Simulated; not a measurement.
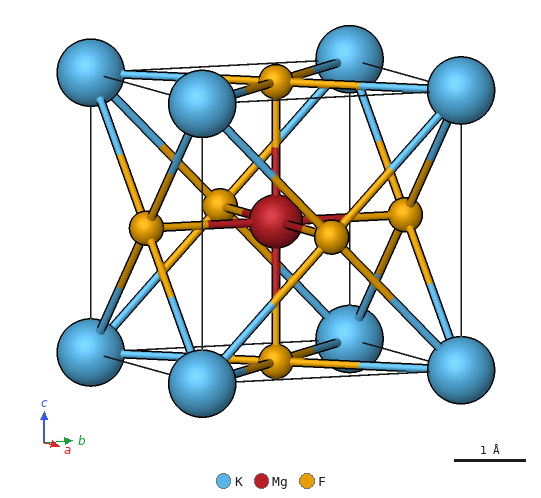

View slightly off an axis, drawn as a ball-and-stick model. The conventional unit cell is drawn as a box.

KMgF$_{3}$, cubic perovskite, space group Pm-3m (No. 221), a = 3.980 Å, b = 3.980 Å, c = 3.980 Å, α = 90.00°, β = 90.00°, γ = 90.00°. It goes back to a structure type filled with these elements by a generator (whether the compound takes this form wasn't checked). Earlier steps of the study may have refined or changed the cell and positions. It went into a calculation with the program.

This one geometry was computed with an electronic-structure code (DFT, plane waves, PAW) at three levels of theory: PBE, r2SCAN and HSE06. It was relaxed beforehand with r2SCAN.

Which level gives the highest pressure at this volume, and what does that say about its equilibrium volume?

Answer. Highest: PBE (4.1 GPa), which points to the largest equilibrium volume. Lowest, with the smallest volume: r2SCAN (0.0 GPa). Levels within 0.5 GPa of each other can't be told apart.

How does the band gap change with the level of theory?

Answer. PBE: a gap of 7.37 eV, indirect; r2SCAN: a gap of 8.30 eV, indirect; HSE06: a gap of 9.61 eV, indirect.

Collect the results in a table.

Answer.
| level | cutoff (eV) | k-mesh of the run's cell | gap (eV) | pressure (GPa) |
| --- | --- | --- | --- | --- |
| PBE | 420 | 6×6×6 | 7.37 | 4.1 |
| r2SCAN | 500 | 6×6×6 | 8.30 | 0.0 |
| HSE06 | 420 | 4×4×4 | 9.61 | 1.4 |

Gaps are taken on the k-mesh, the band path or extra points of each run.

Wall times with 5 atoms in the input: PBE single point, 1.4 s; r2SCAN single point, 3.2 s; HSE06 single point, 30 s. They ran on 2 threads (processor not recorded). Launch command: `dft run input.yaml --threads 2 --pin off --max-ram 2211MiB --backend cpu --events-out ev --progress --plain --runs-dir out`. This isn't a like-for-like benchmark. The program was a development build.
